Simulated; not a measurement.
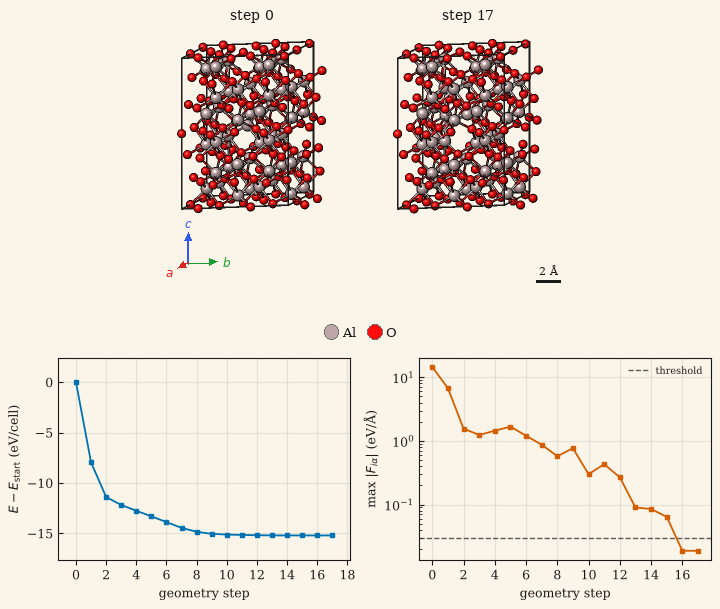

First and last geometry of a relaxation of a defect cell of composition Al49O71 (cell charge +2), with the history of the run. Style: ball-and-stick. Shown: the cell of the calculation (origin shifted), slightly off an axis.

Theory: DFT, PBEsol, PAW, plane waves. Set-up: plane-wave cutoff 420 eV; k-point mesh 1 × 1 × 1; mesh shifted by (0.25, 0.25, 0.25); collinear spin; atoms relaxed in a fixed cell; force threshold 0.03 eV/Å; at most 80 steps.

**Did the run converge, and what did it change?**

It converged. The atom that moves furthest is an Al atom (1.80 Å roughly along [0 −2 1]). By element the largest moves are Al 1.80 Å, O 0.22 Å. The cell doesn't change. Among the contacts that change: Al–O 4.003 → 1.991 Å, Al–Al 2.007 → 3.551 Å, Al–Al 3.390 → 2.383 Å, Al–O 2.919 → 1.980 Å. New near contacts form, among them: Al–O (2.67 → 1.90 Å), Al–O (4.00 → 1.99 Å). Bond angles that change, for instance: Al–O–Al 93.8° → 82.8°, Al–O–Al 134.9° → 124.3°, Al–O–Al 93.5° → 84.1°. The energy falls by 15.201 eV per cell of the calculation in 17 geometry steps. The largest force component goes from 15 to 0.019 eV/Å.

Limits of the set-up: the cell is charged, on a uniform background, and energies carry no finite-size correction.

The run behind this (120 atoms in its input, 2 SCF iterations) took 19 s of wall time on one NVIDIA GB200 GPU, with 8 threads of Arm Neoverse V2. Launch command: `dft run in.yaml --threads 8 --pin off --max-ram 118750MiB --runs-dir r --events-out ev --progress --plain --backend cuda --devices 0, --max-vram 170GiB`. The host was shared, so the time is rough. The program was a development build.
